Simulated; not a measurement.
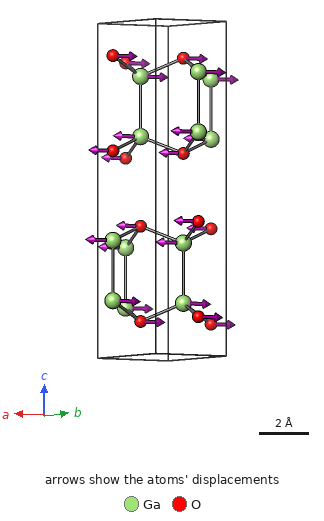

One vibrational mode of solid GaO (a generated structure) at the zone centre. Displacements are drawn as purple arrows; their common scale and sign are arbitrary. Style: ball-and-stick. Shown: the cell of the calculation, from a free direction.

Computed with DFT PBE, scalar-relativistic, plane waves, PAW.

Input
```yaml
crystal:
  lattice:
    - [3.1046628422, 0.0, 0.0]
    - [-1.5523314211, 2.6887168915, 0.0]
    - [0.0, 0.0, 13.9146020461]
  atoms:
    - { symbol: Ga, position: [0.3333333333, 0.6666666667, 0.1599723229] }
    - { symbol: Ga, position: [0.6666666667, 0.3333333333, 0.6599723229] }
    - { symbol: Ga, position: [0.3333333333, 0.6666666667, 0.3400276771] }
    - { symbol: Ga, position: [0.6666666667, 0.3333333333, 0.8400276771] }
    - { symbol: O, position: [0.3333333333, 0.6666666667, 0.6076662275] }
    - { symbol: O, position: [0.6666666667, 0.3333333333, 0.1076662275] }
    - { symbol: O, position: [0.3333333333, 0.6666666667, 0.8923337725] }
    - { symbol: O, position: [0.6666666667, 0.3333333333, 0.3923337725] }
basis:
  ecutwfc: 420
kpoints:
  mp_grid: { grid: [12, 12, 2] }
hamiltonian:
  xc: pbe
scf:
  occupations: { method: fixed }
output:
  eigenvalues: true
phonons:
  method: dfpt
  dielectric: true
  rigid_motions: translations
  eigenvectors: true
```

Launched with:
```bash
dft run input.yaml --threads 2 --pin off --max-ram 6144MiB --backend cpu --events-out ev --progress --plain --runs-dir out
```

Frequencies are those without the non-analytic (LO–TO) term.

### What mode is this, and where does it lie in the spectrum?

This is the E₂u mode (doubly degenerate; one member of the set is drawn) at 75 cm⁻¹, optical level 3 of 11, counted from below (close levels taken together), silent by symmetry (neither infrared- nor Raman-active). All motion is along a; atoms of one kind move against one another, with no net shift of any sublattice; it mainly bends the Ga–Ga, Ga–O bonds; the kinetic energy is shared as Ga 83 %, O 17 %.

Limits of the set-up: without a dispersion correction the spacing of layers or molecules that only dispersion holds together is unreliable.

Run time: a run of the PBE phonon calculation behind this needed 6.8 min of wall time on 2 threads of Arm Neoverse V2, with a peak memory of 2.1 GiB. The host was shared, and the program was a development build.
